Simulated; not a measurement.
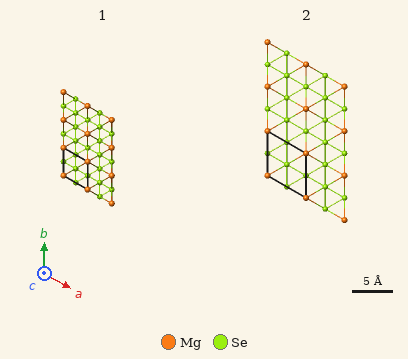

Two geometries of crystalline MgSe3 (a generated structure, set up in P6/mmm) (coarse preliminary run), drawn at one scale. One is the start of a relaxation, the other its converged end. A ball-and-stick model of the cell of the calculation, repeated 2 × 3 × 1 with one cell outlined, seen along the c axis.

All numbers below come from DFT PBE, scalar-relativistic, plane waves, PAW. Settings: plane-wave cutoff 420 eV; k-point mesh 6 × 6 × 4; occupations gaussian; smearing width 0.1 eV; no spin polarisation; cell and atoms relaxed; force threshold 0.04 eV/Å; at most 70 steps.

**Which one is relaxed?**

Structure 2 is the relaxed one. No atom moves by more than 0.005 Å relative to the cell. The volume changes by +16.4 %, with a = b 3.527 → 5.630 Å (+59.6 %), c 7.095 → 3.240 Å (−54.3 %). Near-neighbour distances that change, for instance: Se–Se 7.095 → 3.240 Å, Se–Se 3.054 → 4.876 Å, Se–Se 1.763 → 2.815 Å, Mg–Se 3.962 → 3.248 Å. The space group stays P6/mmm (No. 191). Over 23 accepted moves (26 points after the start) the energy falls by 11482 meV per atom. All forces vanish by symmetry, so only the cell relaxes. The pressure goes from 212.97 to 0.17 GPa. The line search rejected the trial step at point 16 of the run, counted from 0. The SCF was repeated twice at an unchanged geometry on a basis and grid sized afresh for the cell, which shifted the energy by 362 meV per atom at most. Cost: 3.2 min on 1 thread of Arm Neoverse N1 (shared host), peak memory 0.35 GiB.
